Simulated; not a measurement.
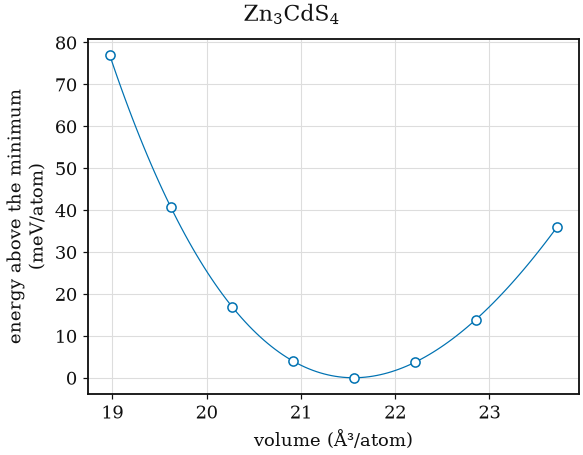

Plotted: energy above the minimum against volume for Zn₃CdS₄, space group P3m1 (No. 156) (cell built by us, not taken from a database).

The given structure:
```yaml
crystal:
  lattice:
    - [3.92010, 0.00000, 0.00000]
    - [-1.96005, 3.39491, 0.00000]
    - [0.00000, 0.00000, 12.96084]
  atoms:
    - { symbol: Zn, position: [0.33333, 0.66667, 0.50265] }
    - { symbol: Zn, position: [0.66667, 0.33333, 0.26196] }
    - { symbol: Zn, position: [0.66667, 0.33333, 0.74279] }
    - { symbol: Cd, position: [0.33333, 0.66667, 0.00642] }
    - { symbol: S, position: [0.33333, 0.66667, 0.20319] }
    - { symbol: S, position: [0.33333, 0.66667, 0.68477] }
    - { symbol: S, position: [0.66667, 0.33333, 0.44404] }
    - { symbol: S, position: [0.66667, 0.33333, 0.92417] }
```

Calculation: third-order Birch-Murnaghan fit to density functional energies at scaled volumes of the given relaxed cell, shape and atoms relaxed at each volume (as far as symmetry leaves them free); energies count from the fitted minimum; plane waves with PAW datasets, Γ-centred k mesh. Level: PBE, no spin polarisation.

```json
{"setting": "wave cutoff", "value": "420 eV"}
{"setting": "k mesh", "value": "12×12×2"}
{"setting": "occupations", "value": "Gaussian"}
{"setting": "smearing width", "value": "0.02 eV"}
```

From this curve and the settings, what does the calculation give for the pressure and gap on the k mesh at the same points?

The pressure falls from 10.69 GPa at volume 18.974 Å³/atom to −4.89 GPa at 23.717 Å³/atom, and changes sign near 21.56 Å³/atom. The gap on the k mesh stays open and runs from 1.856 eV at volume 18.974 Å³/atom to 1.268 eV at 23.717 Å³/atom.

```tsv
volume (Å³/atom)	pressure (GPa)	gap on the k mesh (eV)
18.974	10.69	1.856
19.620	7.33	1.773
20.267	4.47	1.689
20.914	2.05	1.606
21.561	-0.01	1.525
22.208	-1.77	1.442
22.855	-3.25	1.366
23.717	-4.89	1.268
```

Wall times with 8 atoms in the input, where recorded: PBE cell relaxation, 15 s; PBE fixed-volume relaxation (7 runs), 19 to 25 s each. They ran on 4 threads of AMD EPYC 7R43 (Zen 3). Launch command: `dft run input.yaml --threads 4 --pin off --max-ram 8192MiB --backend cpu --events-out ev --progress --plain --runs-dir out`. The times give a sense of scale, and aren't a controlled comparison. The hosts were shared, and the program was a development build.
